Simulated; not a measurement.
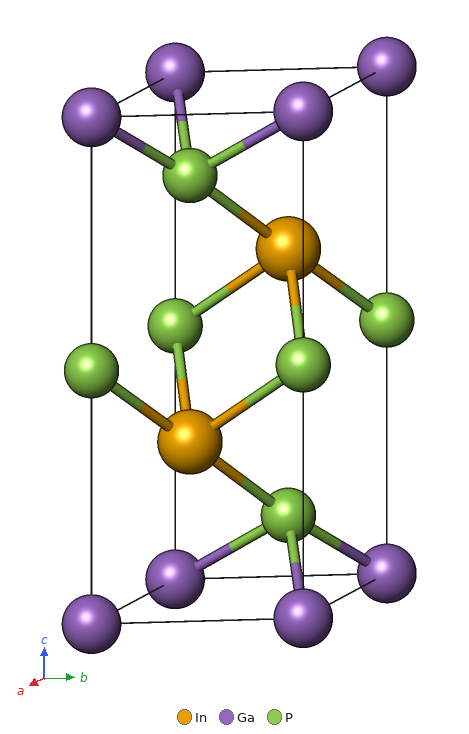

Shown here is a ball-and-stick view of the crystal, taken slightly off an axis. Lines trace the edges of the simulation cell.

```yaml
crystal:
  lattice:
    - [3.83404, 0.00000, 0.00000]
    - [-1.91702, 3.32037, 0.00000]
    - [0.00000, 0.00000, 9.35809]
  atoms:
    - { symbol: In, position: [0.33333, 0.66667, 0.67367] }
    - { symbol: In, position: [0.66667, 0.33333, 0.32633] }
    - { symbol: Ga, position: [0.00000, 0.00000, 0.00000] }
    - { symbol: P, position: [0.00000, 0.00000, 0.50000] }
    - { symbol: P, position: [0.33333, 0.66667, 0.14819] }
    - { symbol: P, position: [0.66667, 0.33333, 0.85181] }
```

Level of theory and settings: DFT PBE, scalar-relativistic, plane waves, PAW, cutoff 420 eV, a 12×12×4 sampling of the Brillouin zone, Gaussian smearing of 0.1 eV, no spin polarisation.

Question: How are the electrons shared out in a Bader analysis?

Answer: In +0.87 e; Ga +0.77 e; P -0.89 to -0.81 e.

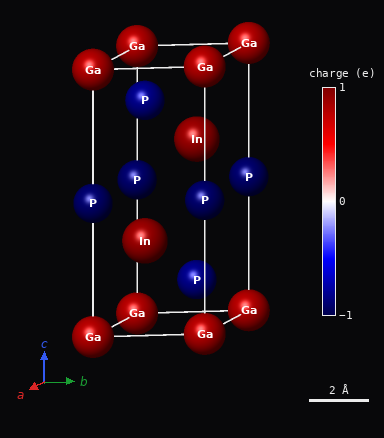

The atoms coloured by those charges.

The structure was taken from a structure type filled with these elements by a generator (whether the compound takes this form wasn't checked). Earlier steps of the study may have refined or changed the cell and positions. It was the input of a calculation with the program.

The PBE single point behind this (6 atoms in its input) took 95 s (wall time) on one thread of Arm Neoverse V2, with a peak memory of 0.65 GiB. Command: `dft run input.yaml --threads 1 --pin off --max-ram 2560MiB --backend cpu --events-out ev --progress --plain --runs-dir out`. The host was shared with other jobs. The program was a development build.
